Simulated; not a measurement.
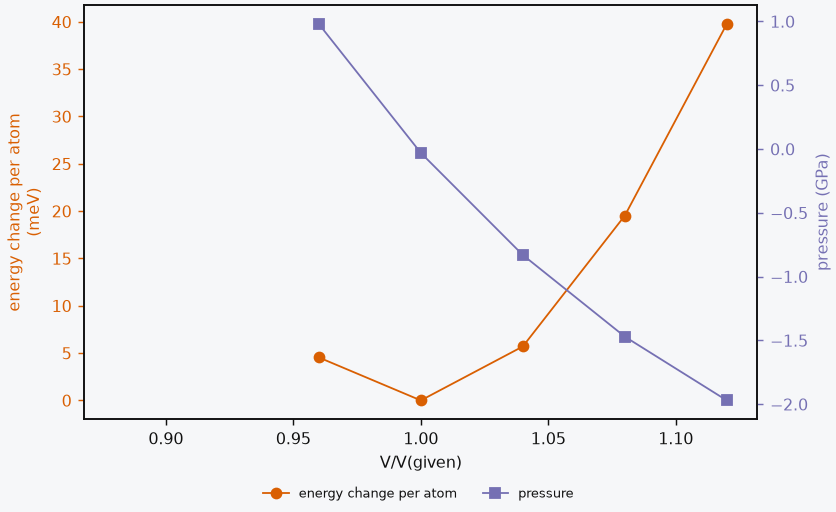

Plotted: energy change per atom and pressure against V/V(given) for Pb, space group Fd-3m (No. 227).

Starting cell:
```yaml
crystal:
  lattice:
    - [0.00000, 3.56976, 3.56976]
    - [3.56976, 0.00000, 3.56976]
    - [3.56976, 3.56976, 0.00000]
  atoms:
    - { symbol: Pb, position: [0.12500, 0.12500, 0.12500] }
    - { symbol: Pb, position: [0.87500, 0.87500, 0.87500] }
```

Computed with an electronic-structure code: plane-wave DFT, scalar-relativistic PAW made under PBE with cores redone for the functional, no dispersion; the given relaxed cell is scaled uniformly, energy at zero smearing counts from the unscaled cell, pressure at the given Fermi-Dirac smearing is positive in compression. Level: revPBE, no spin polarisation.

wave cutoff 420 eV; smearing width 0.1 eV; k mesh 9×9×9.

V(given) is 45.49 Å³/atom.

The points at V/V(given) 0.88 and 0.92 are left out of the plot. What values does the calculation give there?

| V/V(given) | energy change per atom (meV) | pressure (GPa) |
| --- | --- | --- |
| 0.88 | 55.88 | 3.87 |
| 0.92 | 22.03 | 2.26 |

Time and hardware: 7 timed runs behind this (revPBE equation of state; inputs of 2 atoms) took 1 to 1.4 s of wall time each (median 1.2 s), on 2 threads of Intel Xeon 6975P-C (Granite Rapids). The hosts were shared with other jobs. The program was a development build.
